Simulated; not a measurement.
System: CaO, space group Fm-3m (No. 225) (one of a set of cubic test structures, which need not be the stable phase).

One of the inputs:
```
crystal:
  lattice:
    - [0.0, 2.398791457936, 2.398791457936]
    - [2.398791457936, 0.0, 2.398791457936]
    - [2.398791457936, 2.398791457936, 0.0]
  atoms:
    - { symbol: Ca, position: [0.0, 0.0, 0.0] }
    - { symbol: O, position: [0.5, 0.5, 0.5] }
kpoints:
  mp_grid: { grid: [4, 4, 4] }
hamiltonian:
  xc: hse06
  pseudopotentials: { kind: paw, source: dft }
scf:
  occupations: { method: fermi_dirac, width: 0.05 }
  convergence: { dr2_threshold: "1e-10 eV" }
  exx: { energy_threshold: "2e-8 eV", singularity: regularized }
output:
  forces: true
  stress: true
  eigenvalues: true
```

Run as:
```bash
dft run input.yaml --threads 2
```

How it was computed, with a development build: equation of state of a cubic crystal from periodic Kohn-Sham density functional theory without spin, third-order Birch-Murnaghan fit to the free energies; pressure corrected for the finite basis. Level: HSE06.

```tsv
setting	value
structure type	rock salt
atoms in cell	2
space group number	225
lattice centring	face-centred primitive
k mesh	4×4×4
occupation method	Fermi–Dirac
occupation width	0.05 eV
wave cutoff	930 eV
datasets	hand-made PAW
density tolerance	1e-10 eV
bands	12
density cutoff ratio	5
search for lower states	default
exchange singularity	regularized
```

Describe the result: the energy above the lowest point and pressure against volume. The volume takes the values 12.96, 13.38, 13.80, 14.23, 14.65 Å³/atom.

A third-order Birch–Murnaghan fit gives V0 = 13.81 Å³/atom, B0 = 115 GPa and B′ = 4.3. The energy above the lowest point is 21.0 meV/atom at volume 12.96 Å³/atom and 16.4 meV/atom at 14.65 Å³/atom; the lowest computed point is at volume 13.80 Å³/atom (0.0 meV/atom). The pressure falls from 8.4 GPa at volume 12.96 Å³/atom to −6.0 GPa at 14.65 Å³/atom, and changes sign near 13.81 Å³/atom.

```
volume (Å³/atom)  energy above the lowest point (meV/atom)  pressure (GPa)
           12.96                                      21.0             8.4
           13.38                                       5.0             3.9
           13.80                                       0.0             0.1
           14.23                                       4.3            -3.2
           14.65                                      16.4            -6.0
```

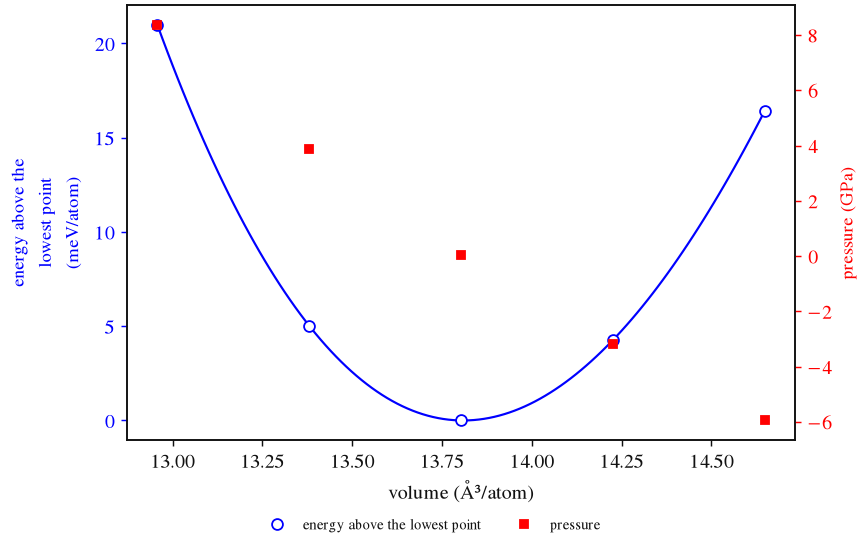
